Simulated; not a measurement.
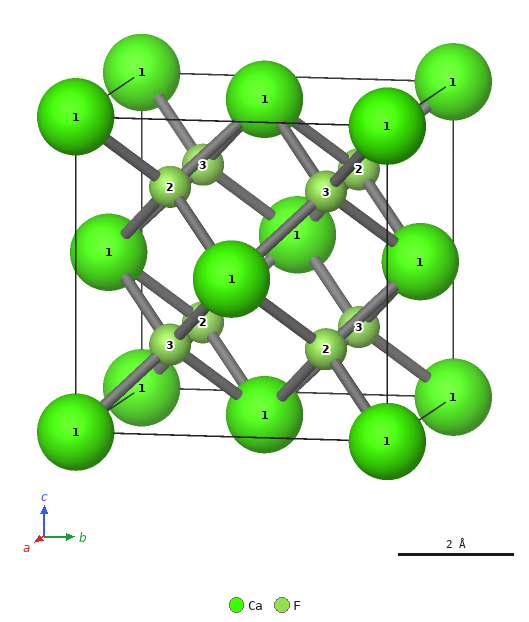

*The input geometry (ball-and-stick view of the cell 4 times as large as that of the calculation, set on its symmetry axes, seen slightly off an axis; atoms are numbered from 1 in the order of the input). An atom can appear more than once, as a periodic image.*

Near neighbours in the periodic cell (some may lie outside the picture): Ca has 8 F at 2.42 Å; F has 4 Ca at 2.42 Å.

Single-point calculation of CaF2

The run: single-point calculation of CaF2 (3 atoms in the cell). Method and program: DFT PBE, spin-orbit coupling, plane waves, PAW.

It belongs to a series of runs on one base structure; here: volume × 1.040. Figures and captions count atoms from 1; the log counts them from 0 in places.

### Input file
```yaml
crystal:
  lattice:
    - [0.0, 2.7917358058, 2.7917358058]
    - [2.7917358058, 0.0, 2.7917358058]
    - [2.7917358058, 2.7917358058, 0.0]
  atoms:
    - { symbol: Ca, position: [0.0, 0.0, 0.0] }
    - { symbol: F, position: [0.25, 0.25, 0.25] }
    - { symbol: F, position: [0.75, 0.75, 0.75] }
basis:
  ecutwfc: 420
  ecutrho_ratio: 4
kpoints:
  mp_grid: { grid: [8, 8, 8] }
hamiltonian:
  xc: pbe
scf:
  occupations: { method: gaussian, width: 0.05 }
output:
  forces: true
  stress: true
  eigenvalues: true
  populations: true
  write_density: true
  write_potential: true
  elf: true
  volumetric_format: npy
magnetization:
  noncollinear: true
  spin_orbit: true
```

Machine: 4 threads of Intel Xeon (Sapphire Rapids), 32 GiB of memory available, shared host.

Launched with:
```bash
dft run input.yaml --threads 4 --pin off --max-ram 7168MiB --backend cpu --events-out ev --progress --plain --runs-dir out
```

### Output
```
Engine: dft, x86_64-unknown-linux-gnu
Pseudopotentials: kind: paw_fr
Pseudopotential: Ca, paw_fr, valence charge 10, recommended cutoff 420 eV (normal), Ca.paw#standard-fr
Pseudopotential: F, paw_fr, valence charge 7, recommended cutoff 420 eV (normal), F.paw#standard-fr
Functional definition: PBE
  parameter kappa = 0.804
  parameter beta = 0.06672455060314922
  exchange = pbe_x(kappa = kappa, mu = beta*pi^2/3)
  correlation = pbe_c(beta = beta)
non-collinear run that drives no moment, with spin-orbit: no starting moment large enough to seed its density (crystal.atoms[].spin), no starting occupations that ask for one, no magnetisation constraint and no magnetic field, so the semilocal B_xc is pinned to zero
Crystal: 3 atoms, lattice volume = 43.516 Å³
Basis set: ecut = 420 eV, 869 PW (Γ), exchange–correlation on 54×54×54 points (8 copies of the dense FFT grid, shifted against one another)
Bands: 32, of which v1, the nominal top of the filled ones, is band 24 counted from 1 (23 counted from 0)
Symmetry: 48 space group operations + 48 with time reversal
Magnetic group: BNS 225.117 (UNI 1619), of the structure as read, at distance tolerance 3.5e-5 Å
k-points: 29 of 512
Projection manifold: j_resolved (fully-relativistic pseudo-atomic orbitals)
Non-local potential: Ca, projectors of the file, l = 0: 3, l = 1: 4, l = 2: 4
Non-local potential: F, projectors of the file, l = 0: 2, l = 1: 4, l = 2: 2
PAW form: soft (Blöchl's): semilocal exchange-correlation on the pseudo side does not see the compensation charge
PAW one-centre angular grid: Ca, 110 points (default); XC on 64 Gauss nodes
PAW one-centre angular grid: F, 110 points (default); XC on 64 Gauss nodes
Initial density: superposition of atomic densities (chi_scale 0.1, normalization cell, long waves kept (reshape's long-wave potential 0.00 eV rms))
Initial wavefunctions: pseudopotential atomic-orbital guess
Functional: x = pbe(κ = 0.804, μ = 0.2195149727645171), c = pbe(β = 0.06672455060314922)
SCF iter   1: F=—  HF=-3442.883710 eV  |F-HF|=—  |Δ(HF+E_count)|=         —  Δρ=1.57e-1  dr2=1.05e1  dr2_m=0.00e0 (ungated)  ethr=3.10e-3  |M|=0.00e0 ∫|m|=0.00e0 μB  |m|>n=0.0e0 m-floor=0.0e0 τ_xc=0.0e0  β_m=0.30  ⟨swp⟩=9.7  Hψ=2840  notcnv=0  defer=6
preconditioner: auto → none  [insulator: Δε(μ)=3.912 eV  Ē_g=15.385 eV  σ=0.050 eV  W_gap=1.00  n_scr=14 (ndim 8)  ℏωp=26.4 eV  f_vac=0.000  D(μ)=0.00/eV (n_scr^D=0)  ε∞_Penn≈3.9]
SCF iter   2: F=—  HF=-3440.027011 eV  |F-HF|=—  |Δ(HF+E_count)|=    2.86e0  Δρ=4.05e-2  dr2=7.58e-1  dr2_m=0.00e0 (ungated)  ethr=3.10e-3  |M|=0.00e0 ∫|m|=0.00e0 μB  |m|>n=0.0e0 m-floor=0.0e0 τ_xc=0.0e0  β_m=0.31  ⟨swp⟩=3.8  Hψ=1129  notcnv=0  defer=68
SCF iter   3: F=—  HF=-3439.848587 eV  |F-HF|=—  |Δ(HF+E_count)|=   1.78e-1  Δρ=1.94e-2  dr2=2.15e-1  dr2_m=0.00e0 (ungated)  ethr=3.10e-3  |M|=0.00e0 ∫|m|=0.00e0 μB  |m|>n=0.0e0 m-floor=0.0e0 τ_xc=0.0e0  β_m=0.47  ⟨swp⟩=3.3  Hψ=874  notcnv=0  defer=68
SCF iter   4: F=—  HF=-3439.831318 eV  |F-HF|=—  |Δ(HF+E_count)|=   1.73e-2  Δρ=5.96e-3  dr2=8.35e-3  dr2_m=0.00e0 (ungated)  ethr=8.98e-4  |M|=0.00e0 ∫|m|=0.00e0 μB  |m|>n=0.0e0 m-floor=0.0e0 τ_xc=0.0e0  β_m=0.66  ⟨swp⟩=3.1  Hψ=937  notcnv=0  defer=68
SCF iter   5: F=—  HF=-3439.838849 eV  |F-HF|=—  |Δ(HF+E_count)|=   7.53e-3  Δρ=1.47e-3  dr2=9.72e-4  dr2_m=0.00e0 (ungated)  ethr=3.48e-5  |M|=0.00e0 ∫|m|=0.00e0 μB  |m|>n=0.0e0 m-floor=0.0e0 τ_xc=0.0e0  β_m=0.65  ⟨swp⟩=2.2  Hψ=710  notcnv=0  defer=68
SCF iter   6: F=—  HF=-3439.838527 eV  |F-HF|=—  |Δ(HF+E_count)|=   3.22e-4  Δρ=2.69e-4  dr2=4.62e-5  dr2_m=0.00e0 (ungated)  ethr=4.05e-6  |M|=0.00e0 ∫|m|=0.00e0 μB  |m|>n=0.0e0 m-floor=0.0e0 τ_xc=0.0e0  β_m=0.83  ⟨swp⟩=2.4  Hψ=729  notcnv=0  defer=68
SCF iter   7: F=—  HF=-3439.838518 eV  |F-HF|=—  |Δ(HF+E_count)|=   8.56e-6  Δρ=1.45e-4  dr2=1.22e-5  dr2_m=0.00e0 (ungated)  ethr=1.92e-7  |M|=0.00e0 ∫|m|=0.00e0 μB  |m|>n=0.0e0 m-floor=0.0e0 τ_xc=0.0e0  β_m=0.72  ⟨swp⟩=2.1  Hψ=762  notcnv=0  defer=68
SCF iter   8: F=—  HF=-3439.838514 eV  |F-HF|=—  |Δ(HF+E_count)|=   4.34e-6  Δρ=5.43e-5  dr2=1.70e-6  dr2_m=0.00e0 (ungated)  ethr=5.06e-8  |M|=0.00e0 ∫|m|=0.00e0 μB  |m|>n=0.0e0 m-floor=0.0e0 τ_xc=0.0e0  β_m=0.86  ⟨swp⟩=2.8  Hψ=813  notcnv=0  defer=68
SCF iter   9: F=-3439.838513 eV  HF=-3439.838513 eV  |F-HF|=5.61e-8  |Δ(HF+E_count)|=   6.77e-7  Δρ=1.06e-5  dr2=6.03e-8  dr2_m=0.00e0 (ungated)  ethr=4.17e-10  |M|=0.00e0 ∫|m|=0.00e0 μB  |m|>n=0.0e0 m-floor=0.0e0 τ_xc=0.0e0  ⟨swp⟩=12.6  Hψ=3505  notcnv=0
SCF 1 converged in 9 iterations: F = -3439.838513 eV  dr2 = 6.03e-8
  greatest PAW one-centre occupation: 0.995 electrons in one spin orbital (limit 2), on the Ca atom at site 0 (counted from 0), in its partial waves of l = 0
SCF converged after 9 iterations
Magnetization: |M| = 0.0000 μB,  M = (+0.0000, +0.0000, +0.0000) μB
Absolute magnetization: 0.0000 μB (∫|m|)
  site 0: m = (+0.0000, +0.0000, +0.0000) μB, |m| = 0.0000 μB  (R = 1.00 Å)
  site 1: m = (+0.0000, +0.0000, +0.0000) μB, |m| = 0.0000 μB  (R = 1.00 Å)
  site 2: m = (+0.0000, +0.0000, +0.0000) μB, |m| = 0.0000 μB  (R = 1.00 Å)
Free energy (F): -3439.838513 eV
Harris-Foulkes:  -3439.838513 eV  (|F-HF|=5.61e-8)
Internal energy: -3439.838513 eV  (E = F + TS)
E sigma→0 (E₀):  -3439.838513 eV
Fermi energy:    6.172869 eV
--- Per-component energies (eV) ---
  E_band       = -202.222341
  E_kinetic    = 691.742036
  E_local      = -1842.055973  (includes V_loc(G=0)·N_el)
  E_nonlocal   = 209.863370
  E_hartree    = 656.281128
  E_xc         = -298.477670
  E_vxc        = -377.806615  (∫ρ·V_xc dr)
  E_paw        = -1259.340486  (= ΣΔE_a)
  E_vpaw       = -196.535478  (= ΣTr[D̂ρ^β])
  E_aug_tail   = 0.004106  (compensation charges beyond the density's cutoff)
  E_ewald      = -1597.855023
  E_smearing   = -0.000000  (= −TS)
  E_closure    = 0.000000  (closes the sum)
  Σ components = -3439.838513   (vs F -3439.838513, Δ=0.00e0)
--- Forces (eV/Å), atoms counted from 1 ---
  atom   1  Ca     0.00000000    -0.00000000     0.00000000
  atom   2  F      0.00000000    -0.00000000     0.00000000
  atom   3  F     -0.00000000     0.00000000     0.00000000
  max |Σ_I F_I| component: 1.73e-18 eV/Å
--- Stress (GPa, compression-positive) ---
       -2.783816       0.000000       0.000000
        0.000000      -2.783816       0.000000
       -0.000000       0.000000      -2.783816
  P = ⅓ Tr σ = -2.7838 GPa (-27.838 kbar)
--- Band table (eV; the first three rows and the last of 29) ---
  k-point 0: bands = ["-33.6455", "-33.6455", "-17.0564", "-17.0564", "-16.3855", "-16.3855", "-14.8367", "-14.8367", "-14.4563", "-14.4563", "-14.4563", "-14.4563", "0.7753", "0.7753", "0.8238", "0.8238", "0.8238", "0.8238", "2.4260", "2.4260", "2.4921", "2.4921", "2.4921", "2.4921", "9.6308", "9.6308", "11.6187", "11.6187", "11.6187", "11.6187", "13.4248", "13.4248"]
  k-point 1: bands = ["-33.6422", "-33.6422", "-17.0926", "-17.0926", "-16.4187", "-16.4187", "-14.8192", "-14.8192", "-14.4610", "-14.4610", "-14.4156", "-14.4156", "0.8465", "0.8465", "0.8867", "0.8867", "0.9229", "0.9229", "2.2934", "2.2934", "2.3928", "2.3928", "2.4268", "2.4268", "10.0163", "10.0163", "11.6447", "11.6447", "11.6455", "11.6455", "13.2904", "13.2904"]
  k-point 2: bands = ["-33.6341", "-33.6341", "-17.1534", "-17.1534", "-16.5275", "-16.5275", "-14.7936", "-14.7936", "-14.4722", "-14.4722", "-14.2964", "-14.2964", "1.0163", "1.0163", "1.0532", "1.0532", "1.1747", "1.1747", "1.9507", "1.9507", "2.2184", "2.2184", "2.2594", "2.2594", "10.9077", "10.9077", "11.7081", "11.7081", "11.7106", "11.7106", "13.0732", "13.0732"]
  k-point 28: bands = ["-33.6153", "-33.6153", "-17.0575", "-17.0575", "-17.0317", "-17.0317", "-14.7418", "-14.7418", "-14.3138", "-14.3138", "-14.1669", "-14.1669", "0.6294", "0.6294", "0.7361", "0.7361", "1.7397", "1.7397", "1.7460", "1.7460", "2.4664", "2.4664", "2.6336", "2.6336", "10.9449", "10.9449", "12.1277", "12.1277", "12.2452", "12.2452", "12.2502", "12.2502"]
--- Löwdin populations: 3 sites ---
  site symbol       q [e]
     0     Ca      8.2594
     1      F      7.7698
     2      F      7.7698
  spilling = 0.008378 (of n_electrons = 24.000000)
```

### File populations.tsv
```
# site	symbol	l	j	q
# orbitals = lowdin
# n_electrons = 24.000000
# spilling = 0.008378
0	Ca	0_3S	0.5	1.991094
0	Ca	0_4S	0.5	0.275135
0	Ca	1_3P	0.5	1.997759
0	Ca	1_3P	1.5	3.995374
1	F	0_2S	0.5	1.937868
1	F	1_2P	0.5	1.944503
1	F	1_2P	1.5	3.887416
2	F	0_2S	0.5	1.937868
2	F	1_2P	0.5	1.944503
2	F	1_2P	1.5	3.887416
```

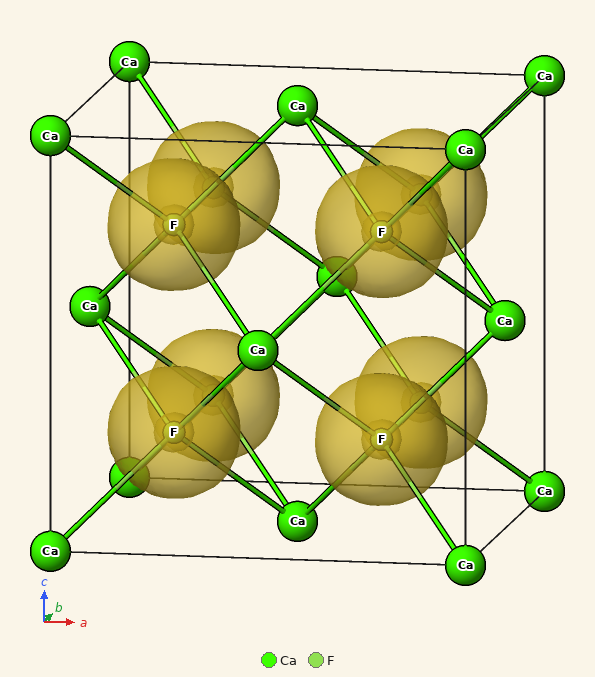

*Isosurface of the ELF at 0.65 (yellow), seen slightly off an axis. Only the valence region is drawn (cores and ρ < 0.01 e/Å³ removed). Sticks mark near contacts. The outline is the cell set on symmetry axes.*

Values along some short contacts: Ca–F (2.42 Å): the ELF peaks at about 0.80 in the valence shell of F, 0.6 Å from its nucleus, and drops to about 0 between the two atoms (ionic bonding with no shared pair). In a PAW calculation such maps are meaningful between the atoms, not at the nuclei.

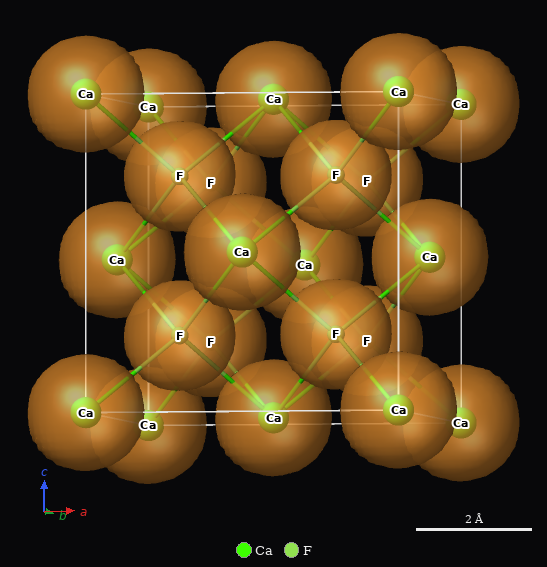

*Isosurface of the valence electron density at 0.3 e/Å³ (orange), seen at an oblique angle. Sticks mark near contacts. The outline is the cell set on symmetry axes.*

At this value the density breaks into separate islands; it holds about 85 % of the electrons treated as valence (semicore included). It is pinched off along the Ca–F (2.42 Å) contacts. On the grid the lowest density along these lines, outside the cores, is 0.19 e/Å³ (Ca–F, 2.42 Å).

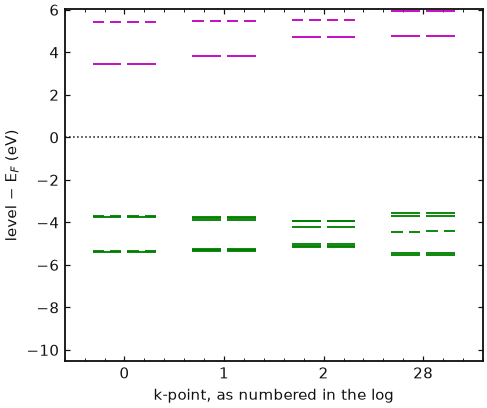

*Kohn–Sham levels near the Fermi level (dotted) at the few k-points that the log prints; levels within 0.02 eV of each other stand side by side.*

Among these points the highest filled and lowest empty levels are 7.00 eV apart; the gap on the full mesh, 6.92 eV, has an edge at a point that isn't printed.

### Summary

| quantity | value |
| --- | --- |
| outcome | converged |
| space group (tolerance 0.01 Å) | Fm-3m (225) |
| electrons treated | 24 |
| free energy | −3439.8385 eV |
| Fermi energy | 6.173 eV |
| gap on the k-point mesh | 6.92 eV |
| net moment of the cell | 0.00 μB |
| integrated absolute moment | 0.00 μB |
| pressure | −2.78 GPa |
| largest force (length of the vector) | under 0.001 eV/Å |
| wall time | 2.4 s (CPU time 8.2 s) |
| peak memory | 0.52 GiB |
